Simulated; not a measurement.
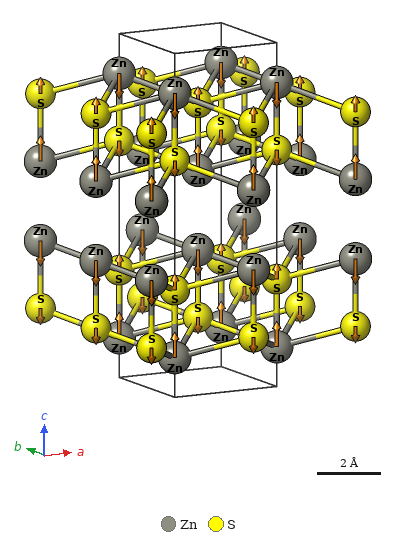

This is a relaxation of crystalline ZnS (built on the HgF-139 type type). The starting structure is drawn; orange arrows show the displacements (the part carried along by the change of the cell is left out), at their true length.

A ball-and-stick model of the conventional cell (2 times the calculation's cell), seen from a free direction. Lengths and directions refer to the drawn axes.

The calculation used an electronic-structure code, DFT, PBEsol, plane waves, PAW.

Input
```yaml
crystal:
  lattice:
    - [-1.86381855, 1.86381855, 5.62641987]
    - [1.86381855, -1.86381855, 5.62641987]
    - [1.86381855, 1.86381855, -5.62641987]
  atoms:
    - { symbol: Zn, position: [0.88451596, 0.88451596, 0.0] }
    - { symbol: Zn, position: [0.11548404, 0.11548404, 0.0] }
    - { symbol: S, position: [0.6881518, 0.6881518, 0.0] }
    - { symbol: S, position: [0.3118482, 0.3118482, 0.0] }
kpoints:
  mp_grid: { grid: [8, 8, 8] }
hamiltonian:
  xc: pbesol
scf:
  occupations: { method: fermi_dirac, width: 0.03 }
relax:
  f_tol: 0.01
  cell: {}
  max_steps: 120
```

Launched with:
```bash
dft run input.yaml --threads 2 --pin off --max-ram 2211MiB --backend cpu --events-out ev --progress --plain --runs-dir out
```

Q: Atoms of which element are displaced furthest, and by how much?

A: Zinc: up to 0.86 Å, against 0.57 Å for sulfur.

Q: What happened in the run?

A: After 15 accepted moves (18 points after the start) the energy has fallen by 644 meV per atom. The largest force component goes from 2.5 to 0.0017 eV/Å. The pressure goes from −2.57 to 0.01 GPa. The line search rejected the trial step at point 10 of the run, counted from 0. At 2 points the geometry stayed and the basis and grid were re-selected for the new cell (energy shift of 1.8 meV per atom at most each time). The largest moves relative to the cell, 0.86 Å, are those of Zn1 and Zn2. Zn2 goes along +c. Largest moves by element: Zn 0.86 Å, S 0.57 Å. The drawn cell changes as follows: a = b 3.728 → 3.448 Å (−7.5 %), c 11.253 → 13.757 Å (+22.3 %); the volume changes by +4.6 %. Some distances before and after: Zn1–S4 2.760 → 2.476 Å, Zn1–S3 2.210 → 2.404 Å. Bond angles that change, for instance: S3–Zn2–S4 72.8° → 100.1°, Zn1–S3–Zn2 107.2° → 79.9°, S3–Zn2–S3 145.5° → 159.9°. The space group stays I4/mmm (No. 139). The run took 59 s on 2 threads of Arm Neoverse V1 (shared host), peak memory 0.4 GiB.

Limits of the set-up: without a dispersion correction the spacing of layers or molecules that only dispersion holds together is unreliable.
